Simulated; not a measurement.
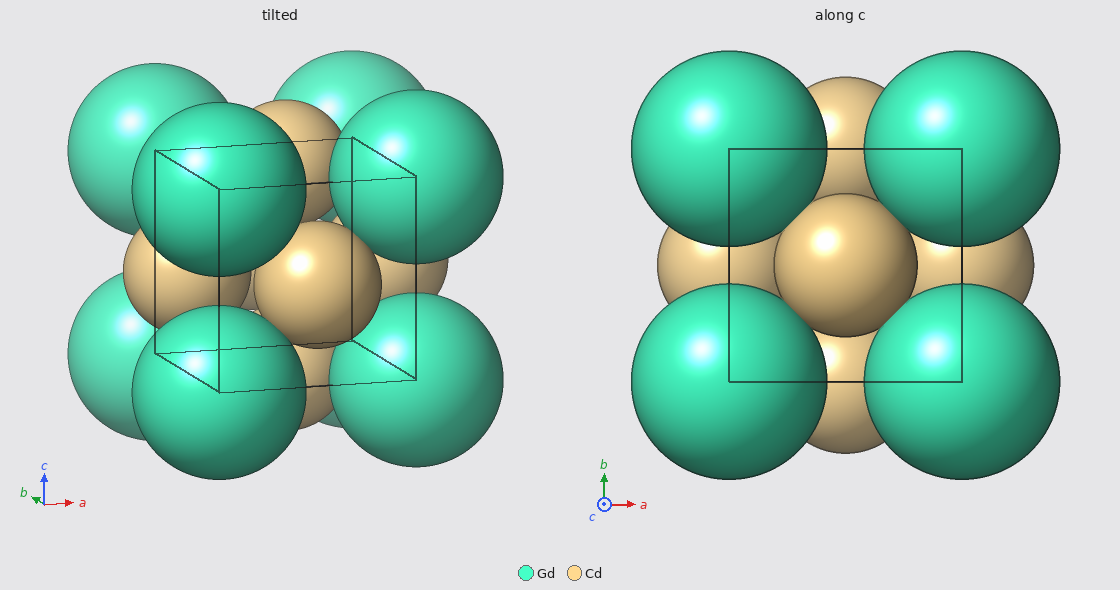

Shown here is a space-filling view of the crystal, taken slightly off an axis and along the c axis. The edges of the conventional unit cell are marked.

GdCd3, Cu₃Au (L1₂) type, space group Pm-3m (No. 221), a = 4.638 Å, b = 4.638 Å, c = 4.638 Å, α = 90.00°, β = 90.00°, γ = 90.00°. Origin of the cell: a structure type filled with these elements by a generator (whether the compound takes this form wasn't checked). Earlier steps of the study, as a rule a relaxation of our own, may have changed the cell and positions, so they can lie some per cent off the listed ones. It went into a calculation with the program.

This one geometry was computed with an electronic-structure code (DFT, plane waves, PAW) at four levels of theory: PBE, r2SCAN, PBEsol and LDA.

**Which level gives the highest pressure at this volume, and what does that say about its equilibrium volume?**

Highest: PBE (0.0 GPa), which points to the largest equilibrium volume. Lowest, with the smallest volume: LDA (-5.7 GPa). Levels within 0.5 GPa of each other can't be told apart.

**How does the band gap change with the level of theory?**

All levels give a metal.

**Collect the results in a table.**

| level | cutoff (eV) | k-mesh of the run's cell | gap (eV) | pressure (GPa) | absolute moment (μB/atom) |
| --- | --- | --- | --- | --- | --- |
| PBE | 420 | 8×8×4 | metal | 0.0 | 2.00 |
| r2SCAN | 500 | 8×8×4 | metal | -1.7 | 2.14 |
| PBEsol | 420 | 8×8×4 | metal | -3.4 | 1.97 |
| LDA | 420 | 8×8×4 | metal | -5.7 | 1.93 |

Gaps are taken on the k-mesh or band path of each run.

Wall times with 8 atoms in the input: PBE single point, 22 s; PBEsol single point, 25 s; LDA single point, 28 s; r2SCAN single point, 61 s. They ran on 2 threads of Arm Neoverse V2. Launch command: `dft run input.yaml --threads 2 --pin off --max-ram 2662MiB --backend cpu --events-out ev --progress --plain --runs-dir out`. This isn't a like-for-like benchmark. The hosts were shared, and the program was a development build.
